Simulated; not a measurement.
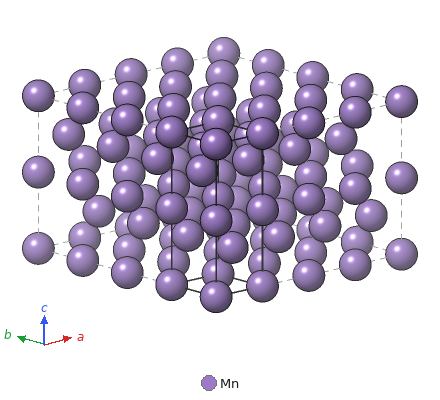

The structure; the drawing may span several cells.

Structure (in its standard cell), coordinates from a relaxation with DFT PBEsol, scalar-relativistic, plane waves, PAW; the starting structure was generated, so it need not be a known form of this composition:

```xyz
4
Lattice="2.4534 0.0000 0.0000 -1.2267 2.1247 0.0000 0.0000 0.0000 7.9180" Properties=species:S:1:pos:R:3 pbc="T T T"
Mn    0.0000    0.0000    0.0000
Mn    0.0000    0.0000    3.9590
Mn    0.0000    1.4165    5.9385
Mn    1.2267    0.7082    1.9795
```

Q: Predict the [001] zone-axis pattern (200 kV, kinematic, B = 0.5 Å²).

A: The spots form a hexagonal net with both shortest vectors at d = 2.12 Å, 60.0° apart. They are 1 -1 0 and 1 0 0. The pattern has symmetry 6mm. No reflection of this zone is absent.

Strongest reflections with d > 0.80 Å, one of each family (|F|² from tabulated Gaussian fits of the electron scattering factors, times a small damping for the curvature of the Ewald sphere):

```
   hkl  d (Å)  I (strongest = 100)
2 -1 0  1.227                  100
 1 0 0  2.125                   22
 2 0 0  1.062                    4
3 -1 0  0.803                    2
```

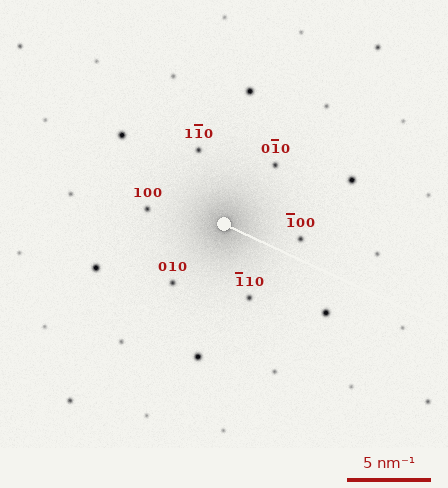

Calculated pattern, seen from the source side with [001] pointing towards the source.

The PBEsol cell relaxation behind this (4 atoms in its input) took 60 s (wall time) on one thread (processor not recorded). The program was a development build.
